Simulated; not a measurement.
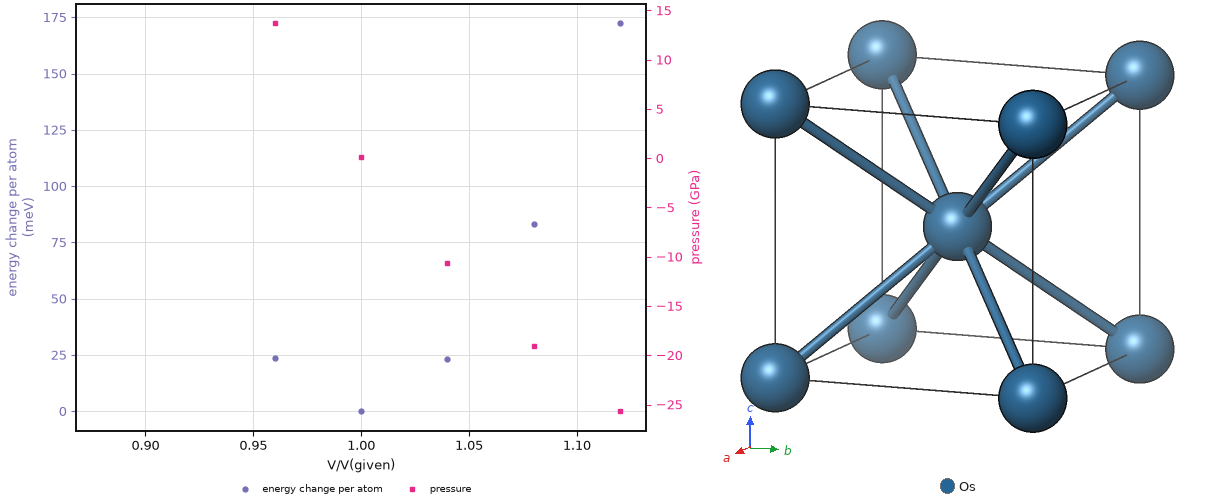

The plot gives the computed energy change per atom and pressure against V/V(given) for Os, space group Im-3m (No. 229). The conventional cell is drawn beside the plot.

The given structure:
```
Os
1.0
    -1.57004    1.57004    1.57004
     1.57004   -1.57004    1.57004
     1.57004    1.57004   -1.57004
Os
1
Cartesian
  0.0000 0.0000 0.0000
```

Calculation: plane-wave DFT, scalar-relativistic PAW made under PBE with cores redone for the functional, no dispersion; the given relaxed cell is scaled uniformly, energy at zero smearing counts from the unscaled cell, pressure at the given Fermi-Dirac smearing is positive in compression. Level: BLYP, no spin polarisation.

```json
{"setting": "wave cutoff", "value": "420 eV"}
{"setting": "smearing width", "value": "0.1 eV"}
{"setting": "k mesh", "value": "16×16×16"}
```

V(given) is 15.48 Å³/atom.

The points at V/V(given) 0.88 and 0.92 are left out of the plot. What values does the calculation give there?

| V/V(given) | energy change per atom (meV) | pressure (GPa) |
| --- | --- | --- |
| 0.88 | 265 | 52.65 |
| 0.92 | 107 | 30.90 |

Cost: 7 timed runs behind this (BLYP equation of state) needed 0.77 to 1.1 s of wall time each (median 0.82 s), on 2 threads (processor not recorded). The program was a development build.
